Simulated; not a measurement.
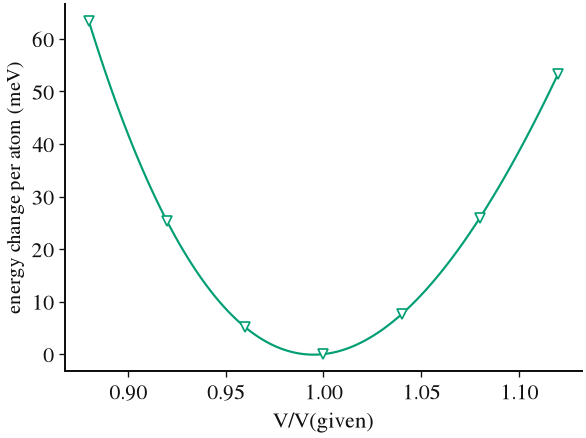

The figure shows the energy change per atom against V/V(given).

How it was computed, with an electronic-structure code: plane-wave DFT, scalar-relativistic PAW made under PBE with cores redone for the functional, no dispersion; the given relaxed cell is scaled uniformly, energy at zero smearing counts from the unscaled cell, pressure at the given Fermi-Dirac smearing is positive in compression. Level: PBEsol, no spin polarisation.

Question: For which of these solids was it computed?
A. Y, P6_3/mmc (No. 194), 31.0 Å³/atom
B. Te, Im-3m (No. 229), 27.0 Å³/atom
C. Pd, Im-3m (No. 229), 14.7 Å³/atom

Answer: A, Y: energy change per atom from 0.00 meV to 63.41 meV, V0 30.81 Å³/atom, B0 41.7 GPa. The others give: Te, energy change per atom from 0 meV to 102 meV, V0 27.01 Å³/atom, B0 66.4 GPa; Pd, energy change per atom from 0 meV to 168 meV, V0 14.67 Å³/atom, B0 199 GPa.

Cost: 21 timed runs behind this (PBEsol equation of state) took 0.78 to 6.1 s of wall time each (median 1 s), on 2 threads of Arm Neoverse V1 (where recorded). Some hosts were shared, so the times are rough. The program was a development build.
